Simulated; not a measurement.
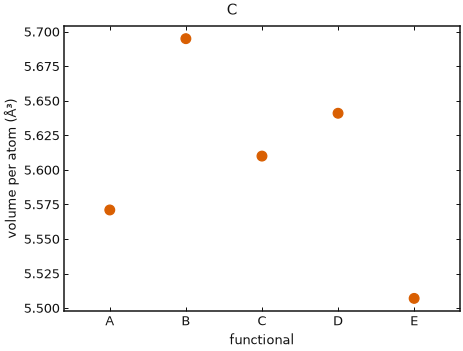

The plot gives the computed volume per atom by functional for C. The labels are replaced by letters. In alphabetical order the cases are: HSE06; LDA; PBE; PBEsol; r2SCAN.

How it was computed, with an electronic-structure code: relaxed lattice of one prototype by several density functionals, zero stress, symmetry kept, spin-unpolarised plane waves.

```csv
setting,value
prototype,diamond
atoms in cell,2
periodic directions,3
```

> Which letter stands for which functional?

A: HSE06 (5.571 Å³); B: PBE (5.695 Å³); C: PBEsol (5.610 Å³); D: r2SCAN (5.641 Å³); E: LDA (5.507 Å³).

Timing: 5 timed runs behind this took 2 to 27 s of wall time each (median 2.5 s), on 4 threads of Intel Xeon Platinum 8259CL (Skylake/Cascade Lake). Shared hosts; development build.
